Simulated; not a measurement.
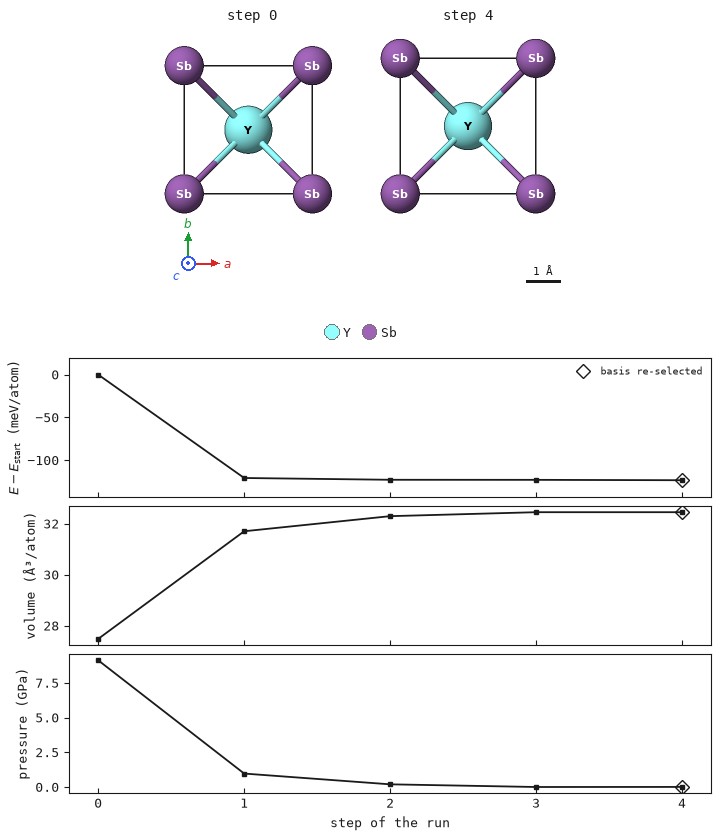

First and last geometry of a relaxation of a crystal of YSb (a generated structure, set up in Pm-3m), with the history of the run. A ball-and-stick model of the cell of the calculation, seen along the c axis.

The run lets cell and atoms move.

All numbers below come from Kohn-Sham DFT of a periodic cell, PBEsol, DFT+U, built-in PAW.

The input:
```yaml
crystal:
  lattice:
    - [3.80231, 0.0, 0.0]
    - [0.0, 3.80231, 0.0]
    - [0.0, 0.0, 3.80231]
  atoms:
    - { symbol: "Y", position: [0.5, 0.5, 0.5] }
    - { symbol: Sb, position: [0.0, 0.0, 0.0] }
hamiltonian:
  xc: pbesol
  pseudopotentials: { kind: paw }
  hubbard: { sites: [{ species: "Y", l: d, u_eff: 8.0 }] }
kpoints:
  mp_grid: { grid: [7, 7, 7] }
scf:
  occupations: { method: fermi_dirac, width: 0.05 }
output:
  forces: true
  stress: true
  eigenvalues: true
relax:
  f_tol: 0.01
  max_steps: 40
  cell: { stress_tol: 0.05 }
```

Command:
```bash
dft run input.yaml --threads 2 --pin off --max-ram 5632MiB --backend cpu --events-out ev --progress --plain --runs-dir out
```

Did the run converge, and what did it change?

It converged. Over 3 accepted moves (4 points after the start) the energy falls by 123 meV per atom. All forces vanish by symmetry, so only the cell relaxes. The pressure goes from 9.13 to 0.01 GPa. The SCF was repeated once at an unchanged geometry on a basis and grid sized afresh for the cell, which shifted the energy by 0.4 meV per atom at most. No atom moves by more than 0.005 Å relative to the cell. The volume changes by +18.1 %, with a = b = c 3.802 → 4.019 Å (+5.7 %). Among the contacts that change: Sb–Y 3.293 → 3.480 Å. The space group stays Pm-3m (No. 221).

```csv
step,"E − E(0), meV/atom","pressure, GPa","volume, Å³/atom",note
0,0.00,9.13,27.486,
1,-120.65,0.97,31.705,
2,-122.73,0.20,32.297,
3,-122.82,0.01,32.452,
4,-123.25,0.01,32.452,"same geometry, new basis"
```

Time and hardware: the PBEsol+U cell relaxation behind this (2 atoms in its input) took 5 s of wall time on 2 threads of Arm Neoverse V2, with a peak memory of 0.35 GiB. The host was shared with other jobs. The program was a development build.
